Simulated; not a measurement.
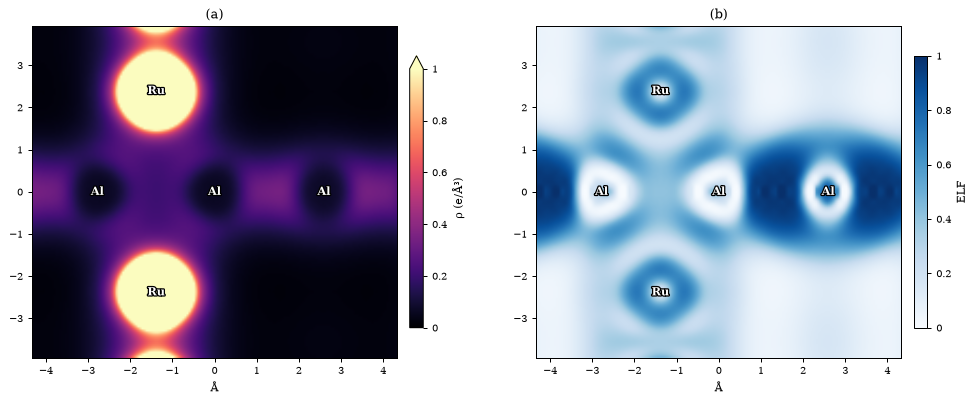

The picture shows: Al$_{3}$Ru$_{2}$. (a) valence charge density (pseudo); (b) electron localisation function on the (110) plane of the conventional cell.

Space group P6/mmm; a structure generated by program, which may or may not match a known phase; computed without spin polarisation.

The calculation used DFT PBE, scalar-relativistic, plane waves, PAW.

In a PAW calculation such maps are meaningful between the atoms, not at the nuclei.

```yaml
crystal:
  lattice:
    - [4.13660, 0.00000, 0.00000]
    - [-2.06830, 3.58240, 0.00000]
    - [0.00000, 0.00000, 7.96953]
  atoms:
    - { symbol: Al, position: [0.00000, 0.00000, 0.67433] }
    - { symbol: Al, position: [0.00000, 0.00000, 0.32567] }
    - { symbol: Al, position: [0.00000, 0.00000, 0.00000] }
    - { symbol: Ru, position: [0.33333, 0.66667, 0.50000] }
    - { symbol: Ru, position: [0.66667, 0.33333, 0.50000] }
```

What do the fields say about this system?

The section cuts through Al and Ru sites. Al–Al (2.60 Å): ρ is about 0.33 e/Å³ halfway; the ELF peaks at about 1 between the atoms. Al–Ru (2.76 Å): the density is about 0.29 e/Å³ at the midpoint; the ELF is about 0.35 at the midpoint. Al–Al (2.78 Å): the density is about 0.2 e/Å³ at the midpoint; the ELF is about 0.40 at the midpoint. Between the atoms the lowest density in this plane is 0.02 e/Å³. The features right at Ru lie inside the PAW spheres, where the map follows smoothed inner orbitals and isn't to be read closely.

Does the calculation make it a metal, or give it a gap?

It has no gap at the Fermi level at this level of theory.

Run time: the PBE cell relaxation behind this (5 atoms in its input) took 1.8 min (wall time) on one thread of Intel Xeon at 2.5 GHz (Skylake/Cascade Lake), with a peak memory of 0.52 GiB. Launch command: `dft run input.yaml --threads 1 --pin off --max-ram 2560MiB --backend cpu --events-out ev --progress --plain --runs-dir out`. The host was shared with other jobs. The program was a development build.
